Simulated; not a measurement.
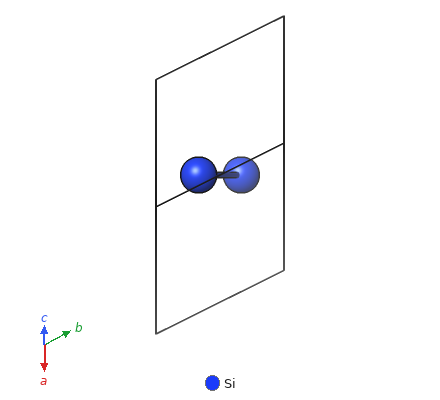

Si (P6_3/mmc, No. 194): the geometry relaxed with DFT, LDA (PW92), plane waves (420 eV) with PAW, scalar-relativistic; the starting structure was generated, so it need not be a known form of this composition.

```yaml
crystal:
  lattice:
    - [2.66565, 0.00000, 0.00000]
    - [-1.33282, 2.30852, 0.00000]
    - [0.00000, 0.00000, 4.49643]
  atoms:
    - { symbol: Si, position: [0.33333, 0.66667, 0.25000] }
    - { symbol: Si, position: [0.66667, 0.33333, 0.75000] }
```

**What will a HAADF-like image along [101] show? The image is simulated as a sum over atoms of Z^1.6, blurred by a 0.52 Å probe (no channelling). The probe carries 15 % of its weight in a tail 2.5 times as wide. The speckle of an amorphous layer was added.**

The columns repeat on a centred rectangular net of 2.29 × 4.62 Å (plane group c2mm). All columns are alike (Si). The shortest distance between visible columns is 0.77 Å in projection. Along the beam the structure repeats every 5.23 Å (by the cell; the image doesn't show it).

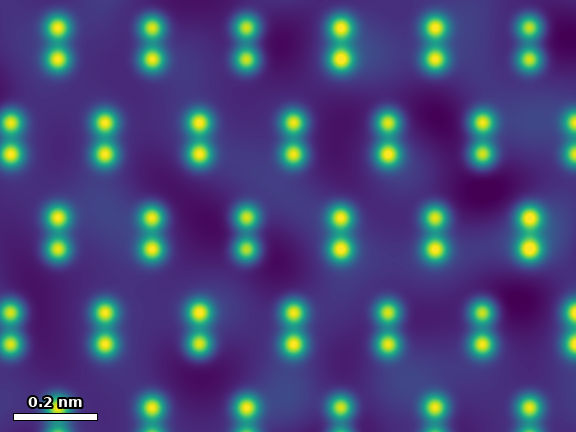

The simulated image.

Run time: the run behind this (2 atoms in its input) took 5.4 s (wall time) on 2 threads (processor not recorded). The program was a development build.
